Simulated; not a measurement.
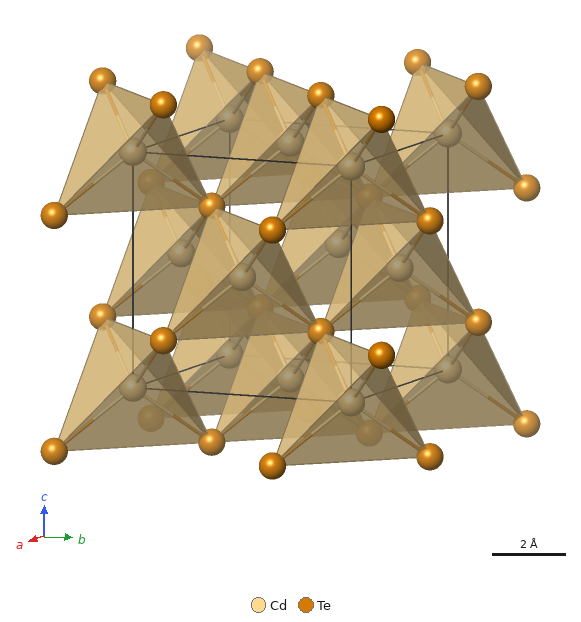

The input geometry (polyhedral view of the cell 4 times as large as that of the calculation, set on its symmetry axes, seen slightly off an axis; polyhedra are completed across the faces of the cell).

## Band-structure calculation, with input and output: CdTe

CdTe (F-43m, 2 atoms in the cell), computed with DFT, PBE, PAW with the program's default frozen-core files, scalar-relativistic, no spin polarisation.

It belongs to a series of runs on one base structure; here: volume scaled by 1, PAW files.

## Log
```
Engine: dft, x86_64-unknown-linux-gnu
Pseudopotentials: kind: paw
Pseudopotential: Cd, paw, valence charge 20, recommended cutoff 420 eV (normal), Cd.paw
Pseudopotential: Te, paw, valence charge 16, recommended cutoff 420 eV (normal), Te.paw
Functional definition: PBE
  parameter kappa = 0.804
  parameter beta = 0.06672455060314922
  exchange = pbe_x(kappa = kappa, mu = beta*pi^2/3)
  correlation = pbe_c(beta = beta)
Crystal: 2 atoms, lattice volume = 70.712 Å³
Basis set: ecut = 420 eV, 1411 PW (Γ), exchange–correlation on 64×64×64 points (8 copies of the dense FFT grid, shifted against one another)
Bands: 22, of which v1, the nominal top of the filled ones, is band 18 counted from 1 (17 counted from 0)
Symmetry: 24 space group operations
Space group: F-43m (ITA 216), of the structure as read, at distance tolerance 4.1e-5 Å
k-points: 29 of 512 (time reversal used)
Non-local potential: Cd, projectors of the file, l = 0: 3, l = 1: 2, l = 2: 2, l = 3: 1
Non-local potential: Te, projectors of the file, l = 0: 2, l = 1: 2, l = 2: 2, l = 3: 2
PAW form: soft (Blöchl's): semilocal exchange-correlation on the pseudo side does not see the compensation charge
PAW one-centre angular grid: Cd, 590 points (default); XC on 64 Gauss nodes
PAW one-centre angular grid: Te, 590 points (default); XC on 64 Gauss nodes
Initial density: superposition of atomic densities (neutral atoms: chi_scale 0, normalization atom), corrected by the library's trained network
Initial wavefunctions: pseudopotential atomic-orbital guess
Functional: x = pbe(κ = 0.804, μ = 0.2195149727645171), c = pbe(β = 0.06672455060314922)
SCF iter   1: F=—  HF=-15235.334477 eV  |F-HF|=—  |Δ(HF+E_count)|=         —  Δρ=1.47e-3  dr2=3.86e-3  ethr=1.77e-3  ⟨swp⟩=6.2  Hψ=3050  notcnv=0
preconditioner: auto → none  [insulator: Δε(μ)=0.634 eV  Ē_g=11.261 eV  σ=0.030 eV  W_gap=1.00  n_scr=14 (ndim 8)  ℏωp=18.7 eV  f_vac=0.200  D(μ)=0.00/eV (n_scr^D=0)  ε∞_Penn≈3.8]
SCF iter   2: F=—  HF=-15235.333667 eV  |F-HF|=—  |Δ(HF+E_count)|=   8.10e-4  Δρ=5.46e-4  dr2=2.18e-4  ethr=1.07e-5  ⟨swp⟩=2.0  Hψ=1247  notcnv=0
SCF iter   3: F=—  HF=-15235.333723 eV  |F-HF|=—  |Δ(HF+E_count)|=   5.62e-5  Δρ=2.04e-4  dr2=3.13e-5  ethr=6.07e-7  ⟨swp⟩=3.0  Hψ=1164  notcnv=0
SCF iter   4: F=—  HF=-15235.333757 eV  |F-HF|=—  |Δ(HF+E_count)|=   3.35e-5  Δρ=8.92e-5  dr2=8.38e-6  ethr=8.70e-8  ⟨swp⟩=2.2  Hψ=963  notcnv=0
SCF iter   5: F=—  HF=-15235.333770 eV  |F-HF|=—  |Δ(HF+E_count)|=   1.37e-5  Δρ=2.51e-5  dr2=5.52e-7  ethr=2.33e-8  ⟨swp⟩=2.0  Hψ=899  notcnv=0
SCF iter   6: F=-15235.333772 eV  HF=-15235.333772 eV  |F-HF|=4.02e-8  |Δ(HF+E_count)|=   1.92e-6  Δρ=3.24e-6  dr2=9.30e-9  ethr=2.78e-10  ⟨swp⟩=11.7  Hψ=4575  notcnv=0
SCF 1 converged in 6 iterations: F = -15235.333772 eV  dr2 = 9.30e-9
  greatest PAW one-centre occupation: 1.000 electrons in one spin orbital (limit 2), on the Cd atom at site 0 (counted from 0), in its partial waves of l = 0
```

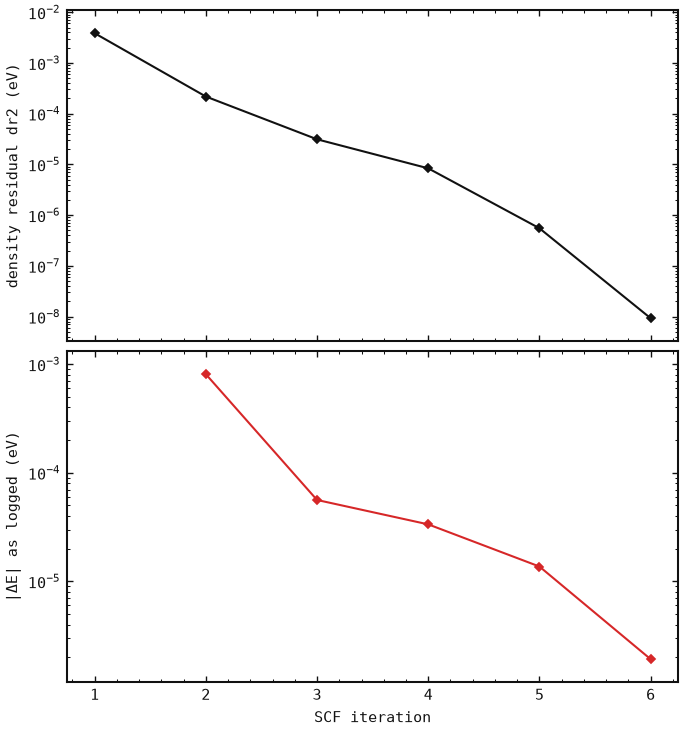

Convergence of the self-consistent field: density residual dr2 and size of the energy change against the SCF iteration. The residual falls at every step.

```
NSCF: frozen V_eff on 43 k-points
SCF converged after 6 iterations
Free energy (F): -15235.333772 eV
Harris-Foulkes:  -15235.333772 eV  (|F-HF|=4.02e-8)
Internal energy: -15235.333772 eV  (E = F + TS)
E sigma→0 (E₀):  -15235.333772 eV
Entropy (-TS):   -0.000000 eV (-0.000 meV/atom)
Fermi energy:    7.276666 eV
--- Per-component energies (eV) ---
  E_band       = -805.397697
  E_kinetic    = 685.010029
  E_local      = -5502.566992  (includes V_loc(G=0)·N_el)
  E_nonlocal   = -276.760381
  E_hartree    = 2767.516626
  E_xc         = -300.736215
  E_vxc        = -325.370432  (∫ρ·V_xc dr)
  E_paw        = -8745.968470  (= ΣΔE_a)
  E_vpaw       = -920.745838  (= ΣTr[D̂ρ^β])
  E_aug_tail   = -0.000169  (compensation charges beyond the density's cutoff)
  E_ewald      = -3861.828201
  E_smearing   = -0.000000  (= −TS)
  E_closure    = 0.000000  (closes the sum)
  Σ components = -15235.333772   (vs F -15235.333772, Δ=0.00e0)
--- Forces (eV/Å), atoms counted from 1 ---
  atom   1  Cd    -0.00000000     0.00000000    -0.00000000
  atom   2  Te     0.00000000    -0.00000000     0.00000000
  max |Σ_I F_I| component: 1.46e-16 eV/Å
--- Stress (GPa, compression-positive) ---
        0.917234       0.000000      -0.000000
        0.000000       0.917234       0.000000
       -0.000000       0.000000       0.917234
  P = ⅓ Tr σ = 0.9172 GPa (9.172 kbar)
--- Band table (eV; the first three rows and the last of 29) ---
  k-point 0: bands = ["-95.0969", "-56.1592", "-56.1592", "-56.1592", "-29.0081", "-29.0081", "-29.0081", "-29.0014", "-29.0014", "-4.0315", "-1.2229", "-1.2229", "-1.2229", "-0.9892", "-0.9892", "6.9300", "6.9300", "6.9300", "7.5878", "11.5719", "11.5719", "11.5719"]
  k-point 1: bands = ["-95.0969", "-56.1592", "-56.1592", "-56.1592", "-29.0081", "-29.0081", "-29.0081", "-29.0014", "-29.0014", "-3.9781", "-1.2130", "-1.2130", "-1.1792", "-0.9900", "-0.9900", "5.7354", "6.8038", "6.8038", "8.4767", "11.5311", "11.7722", "11.7722"]
  k-point 2: bands = ["-95.0969", "-56.1592", "-56.1592", "-56.1592", "-29.0082", "-29.0080", "-29.0080", "-29.0014", "-29.0014", "-3.8490", "-1.1909", "-1.1909", "-1.0356", "-0.9894", "-0.9894", "4.3094", "6.5345", "6.5345", "8.8571", "12.0989", "12.0989", "12.2241"]
  k-point 28: bands = ["-95.0969", "-56.1593", "-56.1593", "-56.1593", "-29.0081", "-29.0080", "-29.0076", "-29.0014", "-29.0012", "-3.5606", "-1.1131", "-1.1068", "-1.0148", "-0.9883", "-0.4716", "2.9320", "4.7608", "4.8954", "11.0521", "11.6288", "12.4527", "13.2640"]
--- Löwdin populations: 2 sites ---
  site symbol       q [e]
     0     Cd     18.8692
     1     Te     16.9187
  spilling = 0.005891 (of n_electrons = 36.000000)
```

## File rho_z.tsv
```
# z_ang	rho[e/angstrom^3]
# format = dft-planar-average/11
# lattice	0.000000000	3.282113556	3.282113556
# lattice	3.282113556	0.000000000	3.282113556
# lattice	3.282113556	3.282113556	0.000000000
# sites	2
# site	48	0.000000000	0.000000000	0.000000000
# site	52	4.923170334	4.923170334	4.923170334
0.000000	1.216877e0
0.145050	1.131323e0
0.290101	9.488738e-1
0.435151	7.189475e-1
0.580201	4.954163e-1
0.725251	3.164249e-1
0.870302	1.951289e-1
1.015352	1.239989e-1
1.160402	8.639476e-2
1.305453	6.750286e-2
1.450503	5.898994e-2
1.595553	5.697481e-2
1.740604	5.971015e-2
1.885654	6.662933e-2
2.030704	7.759418e-2
2.175754	9.309843e-2
2.320805	1.134031e-1
2.465855	1.403029e-1
2.610905	1.840255e-1
2.755956	2.617774e-1
2.901006	3.828265e-1
3.046056	5.365254e-1
3.191107	6.938792e-1
3.336157	8.186772e-1
3.481207	8.830541e-1
3.626257	8.826597e-1
3.771308	8.435110e-1
3.916358	8.131330e-1
4.061408	8.369124e-1
4.206459	9.314179e-1
4.351509	1.069165e0
4.496559	1.186368e0
```

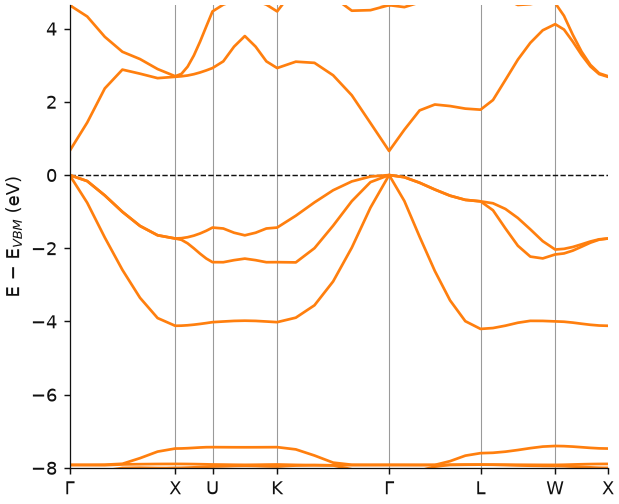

Band structure along Γ–X–U–K–Γ–L–W–X, with energies from the valence-band top. There is a gap of 0.66 eV on this path, direct, at Γ.

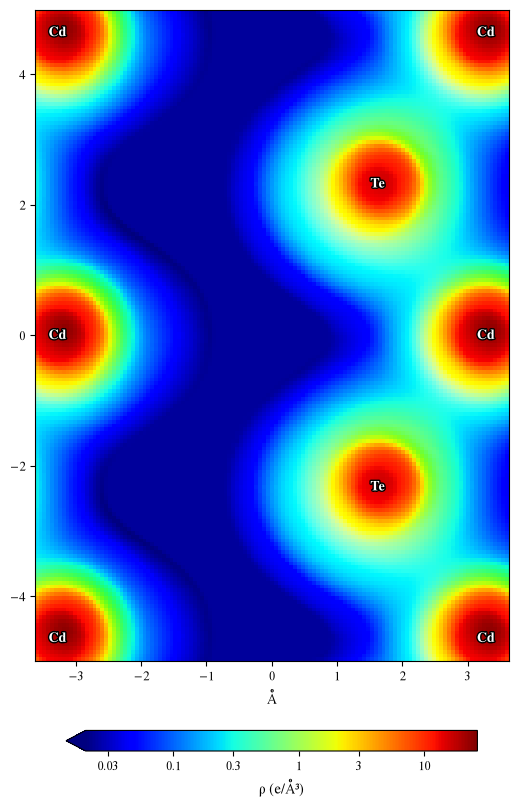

Valence electron density on the (101) plane of the conventional cell. The section cuts through Cd and Te sites. Cd–Te (2.84 Å): ρ at the midpoint is about 0.33 e/Å³. Away from the nuclei the density in this plane falls to 0.006 e/Å³ at its lowest. The plotted fields are those of the smooth pseudo-waves, so they aren't physical inside the PAW spheres.

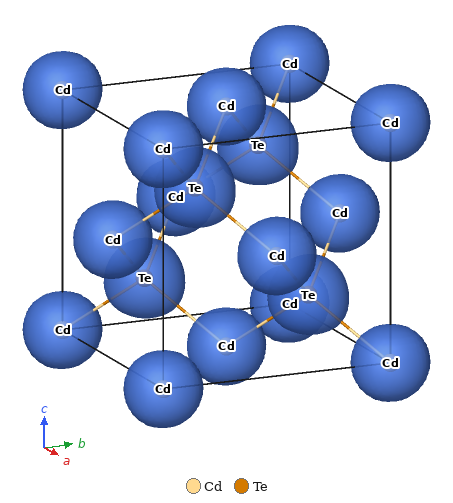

Isosurface of the valence electron density at 0.5 e/Å³ (blue), seen slightly off an axis. Sticks mark near contacts. The outline is the cell set on symmetry axes. At this value the density breaks into separate islands; it holds about 80 % of the electrons treated as valence (semicore included). It is pinched off along the Cd–Te (2.84 Å) contacts. On the grid the lowest density along these lines, outside the cores, is 0.32 e/Å³ (Cd–Te, 2.84 Å).

The run was set up as follows.

## Input
```yaml
crystal:
  lattice:
    - [0.0, 3.2821135562, 3.2821135562]
    - [3.2821135562, 0.0, 3.2821135562]
    - [3.2821135562, 3.2821135562, 0.0]
  atoms:
    - { symbol: Cd, position: [0.0, 0.0, 0.0] }
    - { symbol: Te, position: [0.75, 0.75, 0.75] }
kpoints:
  mp_grid: { grid: [8, 8, 8] }
  band_path:
    path:
      - [0.0, 0.0, 0.0]
      - [-0.5, -0.5, 0.0]
      - [-0.375, -0.375, 0.25]
      - [-0.375, 0.0, 0.375]
      - [0.0, 0.0, 0.0]
      - [0.0, 0.0, 0.5]
      - [-0.5, -0.25, 0.25]
      - [-0.5, -0.5, 0.0]
    npoints: 6
scf:
  occupations: { method: fermi_dirac, width: 0.03 }
hamiltonian:
  xc: pbe
  pseudopotentials: { kind: paw }
output:
  forces: true
  stress: true
  eigenvalues: true
  populations: true
  write_density: true
  write_potential: true
  elf: true
  volumetric_format: npy
```

Launched with:
```bash
dft run input.yaml --threads 1 --pin off --max-ram 2048MiB --backend cpu --events-out ev --progress --plain --runs-dir out
```

## Results in brief

- outcome: converged
- space group (tolerance 0.01 Å): F-43m (216)
- electrons treated: 36
- free energy: −15235.3338 eV
- Fermi energy: 7.277 eV
- pressure: 0.92 GPa
- electronic character: gap of 0.66 eV
- largest force (length of the vector): under 0.001 eV/Å
- hardware: 1 thread of Intel Xeon (Granite Rapids), 32 GiB of memory available, shared host
- wall time: 3.5 s
- peak memory: 0.43 GiB

## Notes

Spin-orbit coupling is left out, which matters for Te.
